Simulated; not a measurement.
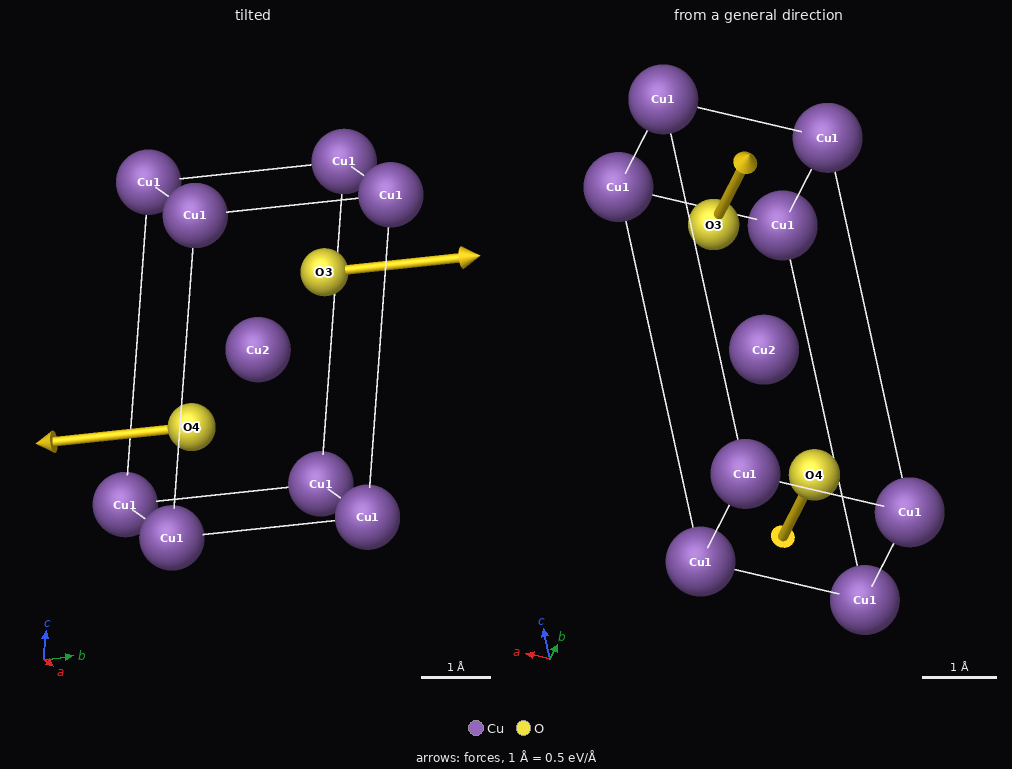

Spheres-only drawing of the structure, looking slightly off an axis and from a general direction. The lines enclose the cell (the run's own, in a reduced setting); boundary atoms appear with their images. The arrows are the computed forces on the atoms.

System: CuO. Method: DFT, PAW plane waves, PBE+U; wavefunction cutoff 420 eV, k-points about 0.35 Å⁻¹ apart, Fermi-Dirac smearing of 0.1 eV, U_eff = 6.04 eV on Cu d, collinear spins.

### Is this an equilibrium geometry?

No. The atoms still feel forces of up to about 1 eV/Å, far above a usual threshold of 0.01 to 0.03 eV/Å.

### Identify the atom with the maximum force.

O3 and O4, about 1 eV/Å.

Provenance: a generated cell, made by putting these elements into a known structure type (the compound may or may not exist in this form); not relaxed. The program was used for an electronic-structure calculation on it.

The run behind this (4 atoms in its input) took 2.6 min of wall time on one thread (processor not recorded). The program was a development build.
